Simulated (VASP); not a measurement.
```yaml
crystal:
  lattice:
    - [2.67433, 0.00000, 0.00000]
    - [0.00000, 2.67433, 0.00000]
    - [0.00000, 0.00000, 2.67433]
  atoms:
    - { symbol: Ti, position: [0.00000, 0.00000, 0.00000] }
```

Space group Pm-3m; a generated structure, not necessarily the stable one; a base cell at its own volume.

Computed with Kohn-Sham DFT of a periodic cell, BLYP, VASP PAW PBE potentials, recommended (VASP 6.6.1).

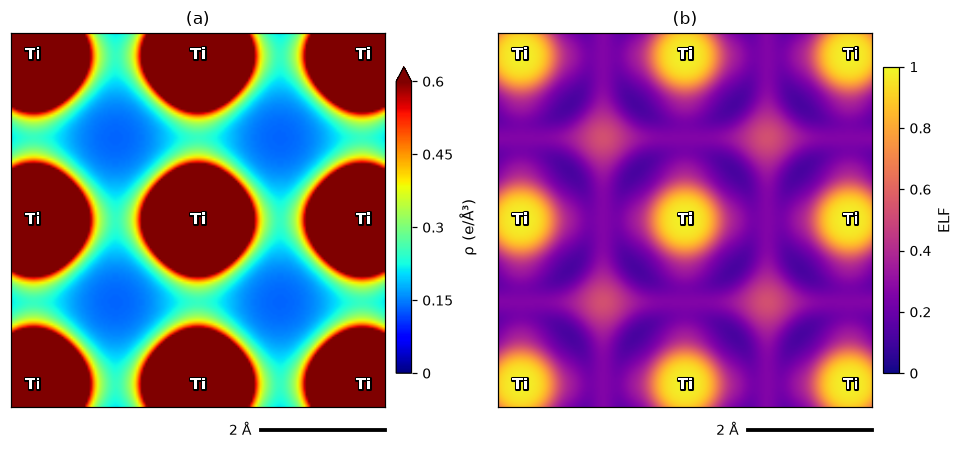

Ti. (a) valence charge density (pseudo); (b) electron localisation function on the (100) plane of the conventional cell.

### Interpret the plot.

The section cuts through Ti sites.
Ti–Ti (2.67 Å): ρ is about 0.25 e/Å³ halfway; the ELF is about 0.25 at the midpoint: no shared electron pair shows on this line.
Between the atoms the lowest density in this plane is 0.14 e/Å³.
The features right at Ti lie inside the PAW spheres, where the map follows smoothed inner orbitals and isn't to be read closely.

Timing: the BLYP single point behind this took 12 s of wall time on one MPI rank of Intel Xeon Platinum 8488C (Sapphire Rapids). The command was `mpirun -np 1 vasp_std > vasp.out`. The host was shared, so the time is rough.
